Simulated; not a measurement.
# Ru: a changed input and its effect

System: Ru (1 atom in the cell).
Method of the first run: DFT, PBE, plane waves (420 eV) with PAW, scalar-relativistic, spin-polarised.

Text and figures count atoms from 1; the logs count them from 0 in places.

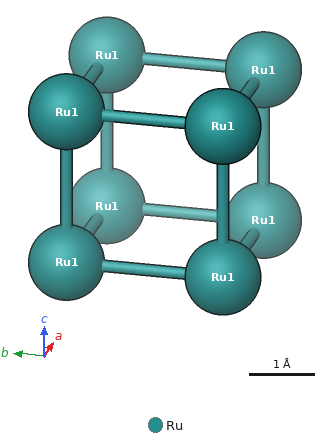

Figure 1. The structure (ball-and-stick view of the cell of the calculation, seen at an oblique angle; atoms are numbered from 1 in the order of the input). Near neighbours in the crystal (not all of them lie inside the picture): Ru has 6 Ru at 2.51 Å.

The input, the first run:
```yaml
crystal:
  lattice:
    - [2.5109503154, 0.0, 0.0]
    - [0.0, 2.5109503154, 0.0]
    - [0.0, 0.0, 2.5109503154]
  atoms:
    - { symbol: Ru, position: [0.0, 0.0, 0.0], spin: 1.0 }
hamiltonian:
  xc: pbe
  pseudopotentials:
    kind: paw
    paw:
      Ru: "pseudopotentials/Ru.paw"
basis:
  ecutwfc: 420
  fft_grid_basis: typed
kpoints:
  mp_grid: { grid: [20, 20, 20], shift: [0, 0, 0] }
magnetization:
  spin_polarized: true
scf:
  occupations: { method: fermi_dirac, width: 0.05 }
output:
  stress: true
```

Hardware: 2 threads of an x86-64 CPU, shared host.

Output, shortened to warnings, some set-up lines, iterations and results (the first run):
```
WARN: the starting moments were not kept: the SCF closed with an absolute magnetisation of 9.7e-8 μB, where they sum to 1 μB in size (1 site). That is at most 0.1 of that sum. Measured as dr2_m measures the in/out step, that magnetisation stands 4.3e-15 eV from none, at or under the dr2_threshold of 1.0e-7 eV: it is no larger than a step whose dr2_m would equal this threshold. The system may hold …
Basis set: ecut = 420 eV, 305 PW (Γ)
Symmetry: 48 space group operations
k-points: 286 of 8000
Initial density: superposition of atomic densities (chi_scale 0.1, normalization cell)
[...]
SCF iter   1: F=—  HF=-5878.371065 eV  |F-HF|=—  |Δ(HF+E_count)|=         —  Δρ=7.95e-2 (↑7.95e-2 ↓3.15e-2)  dr2=1.31e0  dr2_m=2.39e-1  M=0.183 μB ∫|m|=0.183 μB  β_m=0.30  …
SCF iter   2: F=—  HF=-5877.814573 eV  |F-HF|=—  |Δ(HF+E_count)|=   5.56e-1  Δρ=5.35e-2 (↑5.35e-2 ↓2.19e-2)  dr2=5.31e-1  dr2_m=1.25e-1  M=0.158 μB ∫|m|=0.158 μB  β_m=0.58  …
SCF iter   3: F=—  HF=-5877.556080 eV  |F-HF|=—  |Δ(HF+E_count)|=   2.58e-1  Δρ=8.11e-3 (↑7.19e-3 ↓8.11e-3)  dr2=2.36e-3  dr2_m=7.03e-3  M=0.058 μB ∫|m|=0.058 μB  β_m=0.79  …
SCF iter   4: F=—  HF=-5877.559544 eV  |F-HF|=—  |Δ(HF+E_count)|=   3.46e-3  Δρ=1.94e-3 (↑1.94e-3 ↓1.08e-3)  dr2=1.01e-3  dr2_m=7.48e-5  M=0.008 μB ∫|m|=0.008 μB  β_m=0.78  …
SCF iter   5: F=—  HF=-5877.559048 eV  |F-HF|=—  |Δ(HF+E_count)|=   4.96e-4  Δρ=6.02e-4 (↑2.17e-4 ↓6.02e-4)  dr2=3.76e-5  dr2_m=2.04e-5  M=0.004 μB ∫|m|=0.004 μB  β_m=0.89  …
SCF iter   6: F=—  HF=-5877.559031 eV  |F-HF|=—  |Δ(HF+E_count)|=   1.71e-5  Δρ=1.05e-4 (↑1.05e-4 ↓7.01e-5)  dr2=4.52e-6  dr2_m=1.34e-7  M=0.000 μB ∫|m|=0.000 μB  β_m=0.86  …
SCF iter   7: F=—  HF=-5877.559030 eV  |F-HF|=—  |Δ(HF+E_count)|=   1.46e-6  Δρ=3.35e-5 (↑3.35e-5 ↓1.51e-5)  dr2=3.36e-7  dr2_m=2.28e-8  M=0.000 μB ∫|m|=0.000 μB  β_m=0.93  …
SCF iter   8: F=—  HF=-5877.559030 eV  |F-HF|=—  |Δ(HF+E_count)|=   9.59e-8  Δρ=3.86e-6 (↑3.86e-6 ↓1.30e-6)  dr2=3.91e-9  dr2_m=3.66e-10  M=0.000 μB ∫|m|=0.000 μB  β_m=0.96  …
SCF iter   9: F=—  HF=-5877.559030 eV  |F-HF|=—  |Δ(HF+E_count)|=  6.68e-10  Δρ=1.94e-7 (↑1.94e-7 ↓1.09e-7)  dr2=8.44e-12  dr2_m=1.59e-12  M=0.000 μB ∫|m|=0.000 μB  β_m=0.98  …
SCF iter  10: F=-5877.559030 eV  HF=-5877.559030 eV  |F-HF|=9.09e-13  |Δ(HF+E_count)|=  9.09e-13  Δρ=4.73e-8 (↑4.73e-8 ↓4.43e-8)  dr2=1.39e-12  dr2_m=6.02e-15  M=-0.000 μB …
SCF 1 converged in 10 iterations: F = -5877.559030 eV  dr2 = 1.39e-12
WARN: the starting moments were not kept: the SCF closed with an absolute magnetisation of 9.7e-8 μB, where they sum to 1 μB in size (1 site). That is at most 0.1 of that sum. Measured as dr2_m measures the in/out step, that magnetisation stands 4.3e-15 eV from none, at or under the dr2_threshold …
SCF converged after 10 iterations
Magnetization: -0.0000 μB (8.0000 up, 8.0000 down)
Absolute magnetization: 0.0000 μB (∫|ρ↑−ρ↓|, with the PAW one-centre terms)
Spin contamination: 0.0000 ħ² per cell (⟨S²⟩ above its minimum at these occupations)
Per-site moments (μB) at R_I (Å): [(-8.207504496387157e-8, 1.0357670051025)]
Free energy (F): -5877.559030 eV
Harris-Foulkes:  -5877.559030 eV  (|F-HF|=9.09e-13)
Internal energy: -5877.545727 eV  (E = F + TS)
E sigma→0 (E₀):  -5877.552378 eV
Entropy (-TS):   -0.013303 eV (-13.303 meV/atom)
Fermi energy:    19.686988 eV
--- Per-component energies (eV) ---
  E_band       = -110.938274
  E_kinetic    = 515.294046
  E_local      = -1498.010013  (includes V_loc(G=0)·N_el)
  E_nonlocal   = 345.536258
  E_hartree    = 493.792828
  E_xc         = -189.634236
  E_vxc        = -237.960889  (∫ρ·V_xc dr)
  E_paw        = -3461.815782  (= ΣΔE_a)
  E_vpaw       = -223.383112  (= ΣTr[D̂ρ^β])
[...]
```

For the second run the input was changed thus:
```diff
-    - [2.5109503154, 0.0, 0.0]
-    - [0.0, 2.5109503154, 0.0]
-    - [0.0, 0.0, 2.5109503154]
+    - [2.6076189405, 0.0, 0.0]
+    - [0.0, 2.6076189405, 0.0]
+    - [0.0, 0.0, 2.6076189405]
```

What does this change do to the results?

With the same functional and potentials, the second run lies 125.9 meV per atom higher. The pressure goes from 0.01 to −19.03 GPa. The volume per atom goes from 15.83 to 17.73 Å³. The number of SCF iterations is the same. The plane waves at Γ go from 305 to 341.

Output, shortened to warnings, some set-up lines, iterations and results (the second run):
```
WARN: the starting moments were not kept: the SCF closed with an absolute magnetisation of 1.4e-6 μB, where they sum to 1 μB in size (1 site). That is at most 0.1 of that sum. Measured as dr2_m measures the in/out step, that magnetisation stands 1.0e-12 eV from none, at or under the dr2_threshold of 1.0e-7 eV: it is no larger than a step whose dr2_m would equal this threshold. The system may hold …
Basis set: ecut = 420 eV, 341 PW (Γ)
Symmetry: 48 space group operations
k-points: 286 of 8000
Initial density: superposition of atomic densities (chi_scale 0.1, normalization cell)
[...]
SCF iter   1: F=—  HF=-5878.135168 eV  |F-HF|=—  |Δ(HF+E_count)|=         —  Δρ=7.23e-2 (↑7.23e-2 ↓2.76e-2)  dr2=1.33e0  dr2_m=2.07e-1  M=0.231 μB ∫|m|=0.231 μB  β_m=0.30  …
SCF iter   2: F=—  HF=-5877.668641 eV  |F-HF|=—  |Δ(HF+E_count)|=   4.67e-1  Δρ=4.85e-2 (↑4.85e-2 ↓1.90e-2)  dr2=5.46e-1  dr2_m=1.07e-1  M=0.209 μB ∫|m|=0.209 μB  β_m=0.58  …
SCF iter   3: F=—  HF=-5877.432319 eV  |F-HF|=—  |Δ(HF+E_count)|=   2.36e-1  Δρ=7.95e-3 (↑7.41e-3 ↓7.95e-3)  dr2=3.07e-3  dr2_m=7.84e-3  M=0.098 μB ∫|m|=0.099 μB  β_m=0.79  …
SCF iter   4: F=—  HF=-5877.433700 eV  |F-HF|=—  |Δ(HF+E_count)|=   1.38e-3  Δρ=2.71e-3 (↑2.71e-3 ↓1.22e-3)  dr2=1.08e-3  dr2_m=4.02e-4  M=0.024 μB ∫|m|=0.026 μB  β_m=0.83  …
SCF iter   5: F=—  HF=-5877.433175 eV  |F-HF|=—  |Δ(HF+E_count)|=   5.25e-4  Δρ=9.66e-4 (↑5.03e-4 ↓9.66e-4)  dr2=5.35e-5  dr2_m=8.37e-5  M=0.011 μB ∫|m|=0.012 μB  β_m=0.91  …
SCF iter   6: F=—  HF=-5877.433167 eV  |F-HF|=—  |Δ(HF+E_count)|=   8.15e-6  Δρ=2.67e-4 (↑1.78e-4 ↓2.67e-4)  dr2=3.43e-5  dr2_m=8.12e-7  M=-0.001 μB ∫|m|=0.001 μB  β_m=0.85  …
SCF iter   7: F=—  HF=-5877.433156 eV  |F-HF|=—  |Δ(HF+E_count)|=   1.14e-5  Δρ=5.50e-5 (↑5.50e-5 ↓4.48e-5)  dr2=1.73e-6  dr2_m=2.52e-8  M=0.000 μB ∫|m|=0.000 μB  β_m=0.92  …
SCF iter   8: F=—  HF=-5877.433155 eV  |F-HF|=—  |Δ(HF+E_count)|=   5.65e-7  Δρ=7.90e-6 (↑7.90e-6 ↓3.09e-6)  dr2=1.85e-8  dr2_m=1.61e-9  M=0.000 μB ∫|m|=0.000 μB  β_m=0.96  …
SCF iter   9: F=—  HF=-5877.433155 eV  |F-HF|=—  |Δ(HF+E_count)|=   5.51e-9  Δρ=6.70e-7 (↑6.70e-7 ↓5.45e-7)  dr2=1.91e-11  dr2_m=4.07e-11  M=0.000 μB ∫|m|=0.000 μB  β_m=0.90  …
SCF iter  10: F=-5877.433155 eV  HF=-5877.433155 eV  |F-HF|=1.82e-12  |Δ(HF+E_count)|=  2.00e-11  Δρ=1.46e-7 (↑6.90e-8 ↓1.46e-7)  dr2=3.98e-12  dr2_m=5.13e-13  M=0.000 μB …
SCF 1 converged in 10 iterations: F = -5877.433155 eV  dr2 = 3.98e-12
WARN: the starting moments were not kept: the SCF closed with an absolute magnetisation of 1.4e-6 μB, where they sum to 1 μB in size (1 site). That is at most 0.1 of that sum. Measured as dr2_m measures the in/out step, that magnetisation stands 1.0e-12 eV from none, at or under the dr2_threshold …
SCF converged after 10 iterations
Magnetization: 0.0000 μB (8.0000 up, 8.0000 down)
Absolute magnetization: 0.0000 μB (∫|ρ↑−ρ↓|, with the PAW one-centre terms)
Spin contamination: 0.0000 ħ² per cell (⟨S²⟩ above its minimum at these occupations)
Per-site moments (μB) at R_I (Å): [(1.2529960525757666e-6, 1.07564281295625)]
Free energy (F): -5877.433155 eV
Harris-Foulkes:  -5877.433155 eV  (|F-HF|=1.82e-12)
Internal energy: -5877.417334 eV  (E = F + TS)
E sigma→0 (E₀):  -5877.425245 eV
Entropy (-TS):   -0.015821 eV (-15.821 meV/atom)
Fermi energy:    16.974099 eV
--- Per-component energies (eV) ---
  E_band       = -149.406386
  E_kinetic    = 511.747373
  E_local      = -1610.886681  (includes V_loc(G=0)·N_el)
  E_nonlocal   = 345.209934
  E_hartree    = 531.775984
  E_xc         = -188.212958
  E_vxc        = -236.018099  (∫ρ·V_xc dr)
  E_paw        = -3461.551505  (= ΣΔE_a)
  E_vpaw       = -223.010615  (= ΣTr[D̂ρ^β])
[...]
```

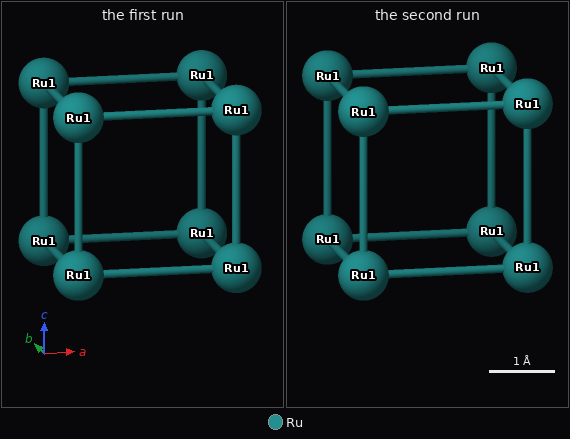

Figure 2. The two input geometries at one scale (ball-and-stick view of the cell of the calculation, seen slightly off an axis). No atom moves by more than 0.005 Å relative to the cell. The volume changes by +12.0 %, with a = b = c 2.511 → 2.608 Å (+3.8 %). Among the contacts that change: Ru1–Ru1 2.511 → 2.608 Å.

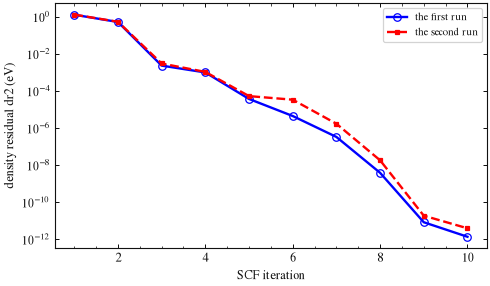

Figure 3. Convergence of the two runs: density residual dr2 against the SCF iteration. The first run takes 10 iterations in all, and the second run takes 10.

The two runs side by side:

```csv
quantity,the first run,the second run
outcome,converged,converged
free energy per atom (eV),−5877.5590,−5877.4332
"energy per atom, smearing taken to zero (eV)",−5877.5524,−5877.4252
net moment of the cell (μB),0.00,0.00
absolute moment of the cell (μB),0.00,0.00
pressure (GPa),0.01,−19.03
volume per atom (Å³),15.83,17.73
SCF iterations,10,10
irreducible k-points,286,286
plane waves at Γ,305,341
wall time (shared host),3.7 s,3.3 s
```

For both runs: Warnings: starting moments were lost or changed. For the second run: The cell is under a tension of 19.0 GPa at this level, so it is not at its volume of zero pressure.
